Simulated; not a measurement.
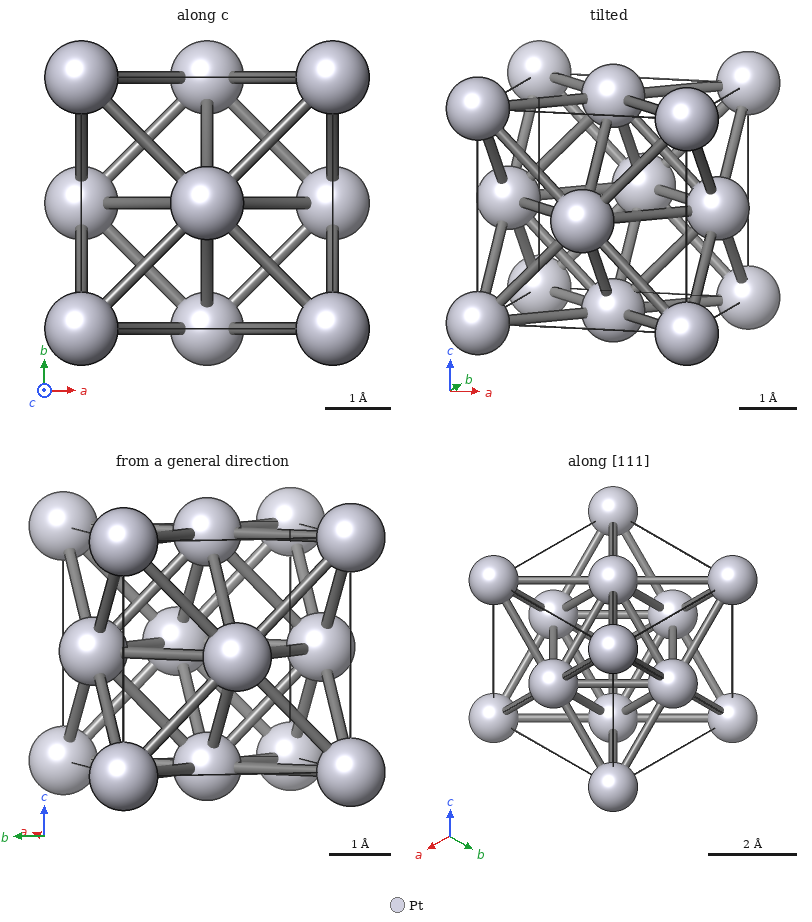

We look at a ball-and-stick model of the crystal along the c axis, slightly off an axis, from a general direction and along [111]. The conventional unit cell is outlined; an atom on or near a face, edge or corner is repeated at each equivalent position.

The bonds drawn are Pt–Pt up to 3.06 Å (cut-off distances).

What is the number of atoms per cell?

4 (platinum), counting shared atoms by their share.

Identify the Bravais lattice.

Face-centred cubic.

Is the bonded network molecular, chain-like, layered or three-dimensional?

The bonds build a three-dimensional framework.

Its origin is the standard structure of this element. The cell was then set to another volume. It went into a calculation with the program.

At this level of theory the cell isn't at rest (compressed, at 6 GPa), so its distances can differ from those at equilibrium, the more so the softer the solid.

Timing: the LDA single point behind this needed 0.79 s of wall time on 4 threads (processor not recorded). The program was a development build.
